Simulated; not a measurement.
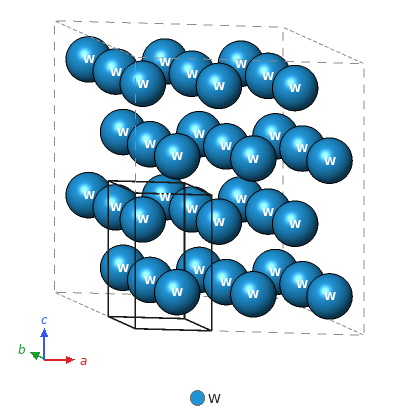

Structure drawing (spheres-only), viewed slightly off an axis. The solid frame is a single simulation cell within a 3×3×2 block.

The calculation's input:
```yaml
crystal:
  lattice:
    - [2.7764647312, 0.0, 0.0]
    - [-1.3882323656, 2.40448899, 0.0]
    - [0.0, 0.0, 4.9512692421]
  atoms:
    - { symbol: W, position: [0.3333333333, 0.6666666667, 0.75] }
    - { symbol: W, position: [0.6666666667, 0.3333333333, 0.25] }
basis:
  ecutwfc: 420
  ecutrho_ratio: 4
kpoints:
  mp_grid: { grid: [18, 18, 10] }
  band_path:
    path:
      - [[0.0, 0.0, 0.0], [0.5, 0.0, 0.0], [0.33333333, 0.33333333, 0.0], [0.0, 0.0, 0.0], [0.0, 0.0, 0.5], [0.5, 0.0, 0.5], [0.33333333, 0.33333333, 0.5], [0.0, 0.0, 0.5]]
      - [[0.5, 0.0, 0.5], [0.5, 0.0, 0.0]]
      - [[0.33333333, 0.33333333, 0.5], [0.33333333, 0.33333333, 0.0]]
    npoints: 14
hamiltonian:
  xc: pbe
scf:
  occupations: { method: gaussian, width: 0.05 }
  n_extra_bands: 13
output:
  forces: true
  stress: true
  eigenvalues: true
  populations: true
  dos: { projected: true, de: 0.02, nscf_kmesh: { grid: [27, 27, 15] } }
  bader: true
```

Calculation details: DFT PBE, scalar-relativistic, plane waves, PAW; 420 eV cutoff, k-points on an 18×18×10 grid, Gaussian smearing of 0.05 eV, no spin polarisation.

### Is it conducting or gapped at this level?

No gap: in this calculation bands cross the Fermi level.

### What is the pressure at this volume?

The computed pressure is 0.0 GPa, close to zero.

The model was built from a structure type filled with this element by a generator (whether the element takes this form wasn't checked). Earlier steps of the study may have refined or changed the cell and positions. An electronic-structure calculation with the program was run on it.

The PBE single point behind this (2 atoms in its input) needed 20 s on 2 threads (processor not recorded). The program was a development build.
